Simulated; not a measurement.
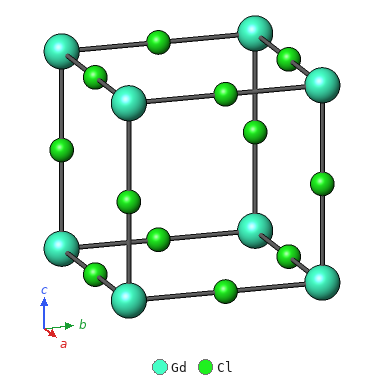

System: GdCl₃, space group Pm-3m (No. 221) (cell built by us, not taken from a database). The picture shows the cell.

The given structure:
```yaml
crystal:
  lattice:
    - [5.36498, 0.00000, 0.00000]
    - [0.00000, 5.36498, 0.00000]
    - [0.00000, 0.00000, 5.36498]
  atoms:
    - { symbol: Gd, position: [0.00000, 0.00000, 0.00000] }
    - { symbol: Cl, position: [0.50000, 0.00000, 0.00000] }
    - { symbol: Cl, position: [0.00000, 0.00000, 0.50000] }
    - { symbol: Cl, position: [0.00000, 0.50000, 0.00000] }
```

Input of one of the runs behind the figure:
```
crystal:
  lattice:
    - [5.3649843569, 0.0, 0.0]
    - [0.0, 5.3649843569, 5.3649843569]
    - [0.0, 0.0, 10.7299687138]
  atoms:
    - { symbol: Gd, position: [0.0, 0.0, 0.0], spin: 7.0 }
    - { symbol: Cl, position: [0.5, 0.0, 0.0] }
    - { symbol: Cl, position: [0.0, 0.0, 0.25] }
    - { symbol: Cl, position: [0.0, 0.5, 0.75] }
    - { symbol: Gd, position: [0.0, 0.0, 0.5], spin: -7.0 }
    - { symbol: Cl, position: [0.5, 0.0, 0.5] }
    - { symbol: Cl, position: [0.0, 0.0, 0.75] }
    - { symbol: Cl, position: [0.0, 0.5, 0.25] }
basis:
  ecutwfc: 420
  ecutrho_ratio: 4
kpoints:
  mp_grid: { grid: [4, 4, 2] }
hamiltonian:
  xc: pbe
  hubbard: { sites: [{ species: Gd, l: f, u_eff: 6.0 }] }
scf:
  occupations: { method: gaussian, width: 0.05 }
output:
  forces: true
  stress: true
  eigenvalues: true
  populations: true
  hubbard: { sites: [{ species: Gd, l: f }] }
magnetization:
  spin_polarized: true
```

Launched with:
```bash
dft run input.yaml --threads 2 --pin off --max-ram 2662MiB --backend cpu --events-out ev --progress --plain --runs-dir out
```

Calculation: plane-wave density functional theory, PAW datasets, Gaussian smearing 0.05 eV: magnetic starts at the geometry given; energies counted from the first row's state on a like mesh; signs (u up, d down) over the magnetic atoms in order; propagation vectors in reciprocal vectors of the given cell. Level: PBE+U, collinear spin. Hubbard U_eff: Gd 6 eV.

- PAW set: soft_2
- wave cutoff: 420 eV
- k mesh of first row: 4×4×4

Key: 1 = ferromagnetic (signs u); 2 = no spin polarisation; 3 = antiferromagnetic, doubled cell, propagation vector 0, 0, 1/2 (signs ud); 4 = antiferromagnetic, doubled cell, propagation vector 0, 1/2, 1/2 (signs ud); 5 = antiferromagnetic, doubled cell, propagation vector 1/2, 1/2, 1/2 (signs ud); 6 = small parallel starting moments (signs u).

What does the calculation give for the energy relative to the first start of each magnetic start?

Among these starts the lowest are no. 5, no. 4, no. 3, no. 1 and no. 6, which are equal within what the calculation resolves; no. 2 is 2707 meV/atom higher.

```csv
magnetic start,energy relative to the first start (meV/atom),largest moment (μB),pressure (GPa),gap on the k mesh (eV)
no. 1,0,6.956,0.01,3.798
no. 2,2707,0.000,-0.32,0.000
no. 3,0,6.957,0.01,3.817
no. 4,0,6.959,0.01,4.055
no. 5,0,6.960,0.01,4.085
no. 6,0,6.956,0.01,3.798
```

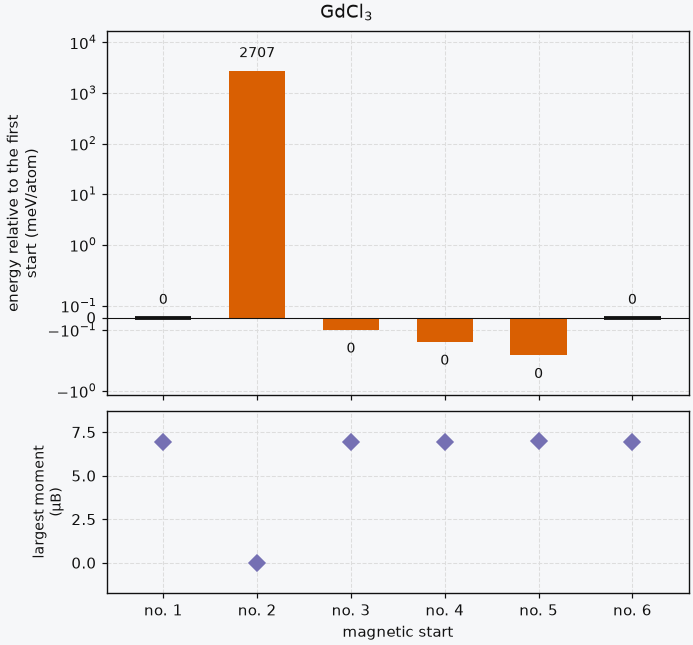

The energy axis is linear near zero and logarithmic beyond.

Cost: 6 of the runs behind this (inputs of 4 to 8 atoms) needed 2.6 to 16 s of wall time each (median 10 s), on 2 threads of Arm Neoverse V2. The hosts were shared, and the program was a development build.
